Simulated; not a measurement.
## Geometry relaxation, with input and output: Al31N32 (charge −1) (part 2 of 2)

Al31N32 (defect cell, 63 atoms in the cell, total charge −1); DFT, PBEsol, PAW, plane waves; cutoff 420 eV, 1×1×1 k-mesh, Fermi–Dirac smearing of 0.01 eV.

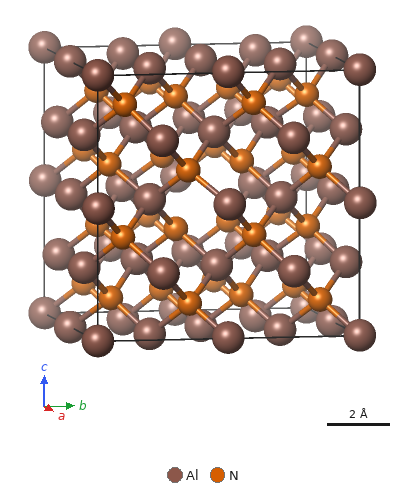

The structure as given in the input (ball-and-stick view of the cell of the calculation, seen slightly off an axis).

```
SCF converged after 6 iterations
Free energy (F): -28447.315910 eV
Harris-Foulkes:  -28447.315910 eV  (|F-HF|=2.44e-8)
Internal energy: -28447.281243 eV  (E = F + TS)
E sigma→0 (E₀):  -28447.298576 eV
Entropy (-TS):   -0.034667 eV (-0.550 meV/atom)
Fermi energy:    7.265651 eV
--- Per-component energies (eV) ---
  E_band       = 375.866908
  E_kinetic    = 5055.560992
  E_local      = -7308.888723  (includes V_loc(G=0)·N_el)
  E_nonlocal   = 1778.702463
  E_hartree    = 2502.064480
  E_xc         = -3184.123514
  E_vxc        = -3411.025682  (∫ρ·V_xc dr)
  E_paw        = -18034.007419  (= ΣΔE_a)
  E_vpaw       = -742.616258  (= ΣTr[D̂ρ^β])
  E_aug_tail   = 0.003015  (compensation charges beyond the density's cutoff)
  E_ewald      = -9258.085008
  E_core_change = 1.492472  (= ΣΔE_core)
  E_smearing   = -0.034667  (= −TS)
  E_closure    = 0.000000  (closes the sum)
  E_deformation_potential = -16.733243  (in the stress; not in F)
  Σ components = -28447.315910   (vs F -28447.315910, Δ=0.00e0)
--- Forces (eV/Å), atoms counted from 1 ---
  atom   1  Al    -0.00130686    -0.00244113    -0.00156897
  atom   2  Al    -0.00417893    -0.00373983    -0.00242487
  atom   3  Al    -0.00305543     0.00237938    -0.00279694
  atom   4  Al    -0.00151305    -0.00009550    -0.00048169
  atom   5  Al     0.00202153    -0.00424651    -0.00457797
  atom   6  Al     0.00075902    -0.00181124    -0.00094048
  atom   7  Al     0.00103589     0.00018099    -0.00181628
  atom   8  Al     0.00096911     0.00073123    -0.00099462
  atom   9  Al     0.00097441    -0.00068168    -0.00526202
  atom  10  Al    -0.00044973     0.00023670    -0.00478063
  atom  11  Al    -0.00057029     0.00138649     0.00113699
  atom  12  Al     0.00032496     0.00108545    -0.00566581
  atom  13  Al     0.00053451     0.00093527     0.00053108
  atom  14  Al    -0.00096772    -0.00147704    -0.00205356
  atom  15  Al    -0.00546685    -0.00659739     0.01407983
  atom  16  Al    -0.00086457    -0.00075523    -0.00151069
  atom  17  Al     0.00249693    -0.00341703    -0.00310544
  atom  18  Al    -0.00260107    -0.00396738    -0.00213589
  atom  19  Al     0.00101262     0.00485662    -0.00053316
  atom  20  Al     0.00021450    -0.00390448     0.00055878
  atom  21  Al    -0.00197043    -0.00156802    -0.00282394
  atom  22  Al     0.00044795     0.00399296     0.00125260
  atom  23  Al    -0.00239863     0.01408071    -0.00589133
  atom  24  Al    -0.00028882    -0.00069526    -0.00101375
  atom  25  Al    -0.00424466     0.00212773    -0.00357461
  atom  26  Al    -0.00367197    -0.00134465     0.00026116
  atom  27  Al    -0.00096735    -0.00117190    -0.00218630
  atom  28  Al     0.00066157    -0.00232689    -0.00153125
  atom  29  Al     0.00616590     0.00095451    -0.00081934
  atom  30  Al     0.00530396     0.00119411    -0.00006485
  atom  31  Al     0.01334663    -0.00472149    -0.00611182
  atom  32  N      0.00050279     0.00098324     0.00283549
  atom  33  N      0.00036387     0.00091840     0.00313131
  atom  34  N      0.00291717    -0.00039920     0.00390265
  atom  35  N      0.00178727    -0.00028706     0.00062569
  atom  36  N     -0.00190940     0.00291780     0.00383548
  atom  37  N     -0.00051059     0.00163033     0.00120155
  atom  38  N     -0.00097280    -0.00042193     0.00147652
  atom  39  N     -0.00347166    -0.00033733    -0.00747243
  atom  40  N      0.00011130     0.00181761     0.00192104
  atom  41  N     -0.00767020    -0.00617310    -0.00178066
  atom  42  N     -0.00167982    -0.00109738     0.00367569
  atom  43  N     -0.00165436     0.00443357     0.00124676
  atom  44  N     -0.00131887    -0.00110978     0.00304276
  atom  45  N      0.00493720    -0.00209142     0.00127402
  atom  46  N      0.00127132     0.00151585     0.00234973
  atom  47  N      0.00261445     0.00194171    -0.00171510
  atom  48  N     -0.00003073     0.00225761     0.00137824
  atom  49  N     -0.00194416     0.00152047     0.00284652
  atom  50  N     -0.00146333     0.00035624     0.00239409
  atom  51  N     -0.00126842    -0.00023492     0.00359251
  atom  52  N      0.00033948     0.00144604     0.00164742
  atom  53  N      0.00048268     0.00252798     0.00273765
  atom  54  N      0.00436690     0.00025309    -0.00220160
  atom  55  N      0.00120257    -0.00412961     0.00166241
  atom  56  N      0.00129111     0.00212493     0.00074422
  atom  57  N      0.00139556    -0.00062207     0.00243389
  atom  58  N      0.00212559    -0.00113542     0.00197153
  atom  59  N      0.00251907    -0.00021044     0.00281658
  atom  60  N     -0.00109533    -0.00235350     0.00080657
  atom  61  N     -0.00055362    -0.00161655     0.00437644
  atom  62  N     -0.00024769     0.00516625    -0.00187195
  atom  63  N     -0.00421625     0.00118037     0.00195703
  max |Σ_I F_I| component: 4.87e-5 eV/Å
--- Charged-cell corrections in eV (Makov–Payne, q = -1.000 e, ε = 8.500) ---
  F (periodic)     = -28447.315910  (uncorrected; the corrections below are reported, never added to it)
  E_corr1          = +0.274492  (monopole, q²α_M/2εL)
  F Makov-Payne    = -28447.041418  (F + E_corr1; no measured alignment; for a localised charge, not one spread in a band: unchecked)
--- Band table (eV) ---
  k-point 0: bands = ["-8.2141", "-7.6797", "-7.6775", "-7.5602", "-7.1883", "-7.1867", "-7.0364", "-6.7421", "-6.7351", "-6.7334", "-6.6238", "-6.4518", "-6.4493", "-6.4435", "-6.3963", "-6.3947", "-6.3930", "-6.2419", "-6.2406", "-6.0869", "-6.0507", "-6.0493", "-5.9112", "-5.8999", "-5.8991", "-5.8558", "-5.8455", "-5.8414", "-5.5331", "-5.4503", "-5.4481", "-5.2201", "0.9534", "0.9537", "0.9825", "1.3784", "1.5732", "1.5758", "1.7531", "1.7730",
      "1.8037", "1.8093", "1.8285", "1.8344", "1.8364", "1.8988", "1.8995", "2.0044", "2.0243", "2.0668", "2.0670", "2.2014", "2.2038", "2.4129", "2.5496", "2.5501", "2.6545", "2.6563", "2.6991", "3.0231", "3.2980", "3.3547", "3.3557", "3.4474", "3.4511", "3.4986", "3.6663", "3.6672", "3.7371", "3.8753", "3.8758", "3.9961", "4.1744", "4.1756", "4.2460", "4.3372", "4.4009", "4.4036", "4.4414", "4.4456",
      "4.5494", "4.5530", "4.5560", "4.6985", "4.7449", "4.7461", "4.8586", "4.9425", "4.9461", "4.9649", "5.0600", "5.0634", "5.1921", "5.2349", "5.2406", "5.2442", "5.2973", "5.3017", "5.3039", "5.3584", "5.3596", "5.3650", "5.4945", "5.5199", "5.5206", "5.5218", "5.5978", "5.6032", "5.6402", "5.6417", "5.7763", "5.8641", "5.8695", "5.8821", "5.8846", "5.9453", "5.9479", "6.0208", "6.0218", "6.2125",
      "6.2138", "6.2304", "6.3542", "6.3708", "6.3719", "7.2458", "7.2615", "7.2649", "10.6758", "10.6826", "10.6962", "11.5782", "12.1123", "12.1154", "12.1205", "12.2318", "12.2411", "12.2443", "12.3739", "12.3822", "12.3874", "12.7889", "12.7929", "12.8806", "13.1878", "13.2094", "13.2159", "13.4452", "13.4549", "13.4825", "13.6240", "13.6299", "13.6413", "13.6986", "13.7502", "13.7526", "13.9452", "14.2172", "14.2221", "14.3161",
      "15.2548", "15.2570", "15.2854", "15.6298", "15.6346", "15.7583", "15.9669", "15.9837", "15.9838", "16.0606", "16.0632", "16.1027", "16.1346", "16.1388", "16.2332", "16.4222", "16.4826", "16.4912", "16.5552", "16.6045", "16.6064", "16.7772", "16.8551", "16.8576", "16.8621", "16.9240", "16.9359", "17.1468", "17.3682", "17.3695"]
--- Relaxed structure (6 steps of the walk, 6 accepted, 0 SCFs on fresh bases) ---
  F+E_penalty+E_count = -28447.31590975 eV   max|allowed force component| = 1.408e-2 eV/Å
  atoms:
    - { symbol: Al, position: [0.00010972544408749777, -0.0004710572081287742, 9.363152558493455e-6] }
    - { symbol: Al, position: [1.0000469543146493, -0.0007647266335735969, 0.5004634514545705] }
    - { symbol: Al, position: [1.0000682459656662, 0.5004310187721827, 1.6247243419710053e-5] }
    - { symbol: Al, position: [-4.0943228094899174e-5, 0.49965094221483924, 0.5000568806525354] }
    - { symbol: Al, position: [0.5007120569185811, 0.99925240895667, 2.27365294988724e-5] }
    - { symbol: Al, position: [0.5001763809514828, -0.0005205945038594489, 0.5000582233840488] }
    - { symbol: Al, position: [0.5001798423123978, 0.49965231810815813, 0.9998123664083146] }
    - { symbol: Al, position: [0.2501635916345696, 0.24964743216020405, 0.9996551619784325] }
    - { symbol: Al, position: [0.2498207999501924, 0.24904095431301518, 0.49912084658443573] }
    - { symbol: Al, position: [0.25016461775618554, 0.7492812841394592, 0.0005319096059293323] }
    - { symbol: Al, position: [0.2509992003451009, 0.7493245595386386, 0.5015362552755644] }
    - { symbol: Al, position: [0.7499471900711935, 0.24966076797836487, 1.00031135265362] }
    - { symbol: Al, position: [0.7497770305777111, 0.24986468620084368, 0.5012287942541757] }
    - { symbol: Al, position: [0.750250869264332, 0.7495400001290216, -0.000985492963305525] }
    - { symbol: Al, position: [0.749119064114603, 0.7489934246315023, 0.5002632266776047] }
    - { symbol: Al, position: [0.2500637797974503, -0.0013244503800286726, 0.249915507647325] }
    - { symbol: Al, position: [0.24990125583966538, 1.0001679561128962, 0.7502587504926792] }
    - { symbol: Al, position: [0.25087388624977486, 0.49910533943784163, 0.2508507934223603] }
    - { symbol: Al, position: [0.2509481987929785, 0.5006163402028267, 0.7490961249862871] }
    - { symbol: Al, position: [0.7503131315609965, 1.0002814862424005, 0.24976645824924715] }
    - { symbol: Al, position: [0.7502586307200384, 0.9983852463670652, 0.7502095418437874] }
    - { symbol: Al, position: [0.7492969816564522, 0.5007561280116547, 0.25103911352672037] }
    - { symbol: Al, position: [0.7486534962529203, 0.5005230130256272, 0.7483743446315219] }
    - { symbol: Al, position: [-0.00037034533988651315, 0.24962346889268414, 0.2499952351229295] }
    - { symbol: Al, position: [0.00044210479417624746, 0.2495815187278418, 0.7499964094329468] }
    - { symbol: Al, position: [0.0007814180196855741, 0.7493979199418727, 0.2499343504814128] }
    - { symbol: Al, position: [-0.0009320692050557782, 0.7495315567808569, 0.7501992142409198] }
    - { symbol: Al, position: [0.49933032252214116, 0.2493484895522074, 0.25010734325782336] }
    - { symbol: Al, position: [0.5011907640002985, 0.2498506560888198, 0.74945343022099] }
    - { symbol: Al, position: [0.5016413483430001, 0.7491849541145407, 0.2510878714667627] }
    - { symbol: Al, position: [0.50061534346812, 0.7488624991203967, 0.7486937914757932] }
    - { symbol: N, position: [0.12518494354098067, 0.1245634283791944, 0.1250630292303144] }
    - { symbol: N, position: [0.12360513291582999, 0.12317816907016063, 0.6254556034418938] }
    - { symbol: N, position: [0.12446501468864853, 0.6245586794783851, 0.12426965873036233] }
    - { symbol: N, position: [0.12449826537092659, 0.6253514524474122, 0.6257893845223859] }
    - { symbol: N, position: [0.6254460926745681, 0.12343464791440899, 0.12366927181537668] }
    - { symbol: N, position: [0.6260116014248889, 0.12370440973324337, 0.6258847050607029] }
    - { symbol: N, position: [0.6258777117764225, 0.6253113288007549, 0.12447464727677585] }
    - { symbol: N, position: [0.6381677632420328, 0.6388428269069796, 0.6375137161422356] }
    - { symbol: N, position: [0.3748491677773252, 0.37426514320572263, 0.12447738715023807] }
    - { symbol: N, position: [0.3604304729936102, 0.35933138844539536, 0.6387028897648003] }
    - { symbol: N, position: [0.3752270122783904, 0.8756435702840795, 0.12406737575138206] }
    - { symbol: N, position: [0.37463630834825035, 0.8760963870964799, 0.6260484532555334] }
    - { symbol: N, position: [0.8764203449310973, 0.3745858994136213, 0.12400389049596011] }
    - { symbol: N, position: [0.8760096776127649, 0.37431044522505724, 0.6257573195767541] }
    - { symbol: N, position: [0.8755829365244556, 0.8747779287299772, 0.12495385530522644] }
    - { symbol: N, position: [0.8768541149753163, 0.8761655174269467, 0.6252212763431448] }
    - { symbol: N, position: [0.37454428691068187, 0.12350082143103709, 0.37443663806752303] }
    - { symbol: N, position: [0.37506020350184976, 0.12341710953598219, 0.8767951942732329] }
    - { symbol: N, position: [0.36226662575078544, 0.6385755015368666, 0.36234956815467306] }
    - { symbol: N, position: [0.37487917495899103, 0.625295548529669, 0.8757039684552816] }
    - { symbol: N, position: [0.8768600345891814, 0.12344240769094406, 0.3749535094901285] }
    - { symbol: N, position: [0.8754062832172249, 0.12456554580891858, 0.8753845917163428] }
    - { symbol: N, position: [0.8761044324462293, 0.6254180780490013, 0.3746549415318293] }
    - { symbol: N, position: [0.8765132109017953, 0.6245005105432733, 0.8764497620953022] }
    - { symbol: N, position: [0.12444885717132005, 0.3741733406896864, 0.37465794572035044] }
    - { symbol: N, position: [0.1240892753704243, 0.374532047191649, 0.8764662898572808] }
    - { symbol: N, position: [0.12416977672416761, 0.8757754678541088, 0.3750645777632354] }
    - { symbol: N, position: [0.12508002001691906, 0.8747256807180991, 0.875510235826718] }
    - { symbol: N, position: [0.6389683132715749, 0.359834061613578, 0.36100207544954654] }
    - { symbol: N, position: [0.6257787681249786, 0.37437697900558653, 0.8756505784717399] }
    - { symbol: N, position: [0.626191724941298, 0.8761226823767443, 0.3744884520155398] }
    - { symbol: N, position: [0.6252695771616543, 0.8760694538301939, 0.8766926038572769] }
--- Löwdin populations: 63 sites ---
  site symbol       q [e]
     0     Al      1.9613
     1     Al      1.9625
     2     Al      1.9622
     3     Al      1.9515
     4     Al      1.9623
     5     Al      1.9503
     6     Al      1.9519
     7     Al      1.9557
     8     Al      1.9495
     9     Al      1.9564
    10     Al      1.9533
    11     Al      1.9557
    12     Al      1.9532
    13     Al      1.9565
    14     Al      1.9540
    15     Al      1.9557
    16     Al      1.9553
    17     Al      1.9498
    18     Al      1.9533
    19     Al      1.9556
    20     Al      1.9556
    21     Al      1.9533
    22     Al      1.9529
    23     Al      1.9557
    24     Al      1.9554
    25     Al      1.9563
    26     Al      1.9563
    27     Al      1.9495
    28     Al      1.9533
    29     Al      1.9533
    30     Al      1.9537
    31      N      5.9940
    32      N      5.9939
    33      N      5.9970
    34      N      5.9999
    35      N      5.9949
    36      N      6.0003
    37      N      5.9998
    38      N      5.9234
    39      N      5.9999
    40      N      5.8642
    41      N      5.9853
    42      N      6.0008
    43      N      5.9824
    44      N      5.9995
    45      N      5.9939
    46      N      5.9965
    47      N      6.0005
    48      N      5.9853
    49      N      5.8636
    50      N      5.9989
    51      N      5.9865
    52      N      5.9938
    53      N      5.9994
    54      N      5.9993
    55      N      6.0000
    56      N      5.9825
    57      N      5.9865
    58      N      5.9939
    59      N      5.8639
    60      N      5.9990
    61      N      6.0007
    62      N      5.9975
  spilling = 0.007959 (of n_electrons = 254.000000)
```

## Key numbers

```tsv
quantity	value
outcome	converged
electrons treated	254
free energy	−28447.3159 eV
Fermi energy	7.266 eV
largest force (length of the vector) at the end	0.016 eV/Å
hardware	1 × NVIDIA GB300 Max-Q, 8 threads of Arm Neoverse-V2, 80 GiB of memory available, shared host
wall time	7.9 s (CPU time 12 s)
peak memory	1.9 GiB
```

The electronic state found may not be the lowest one. The k-point mesh may be coarse for a cell of this size, so the results may not be converged.
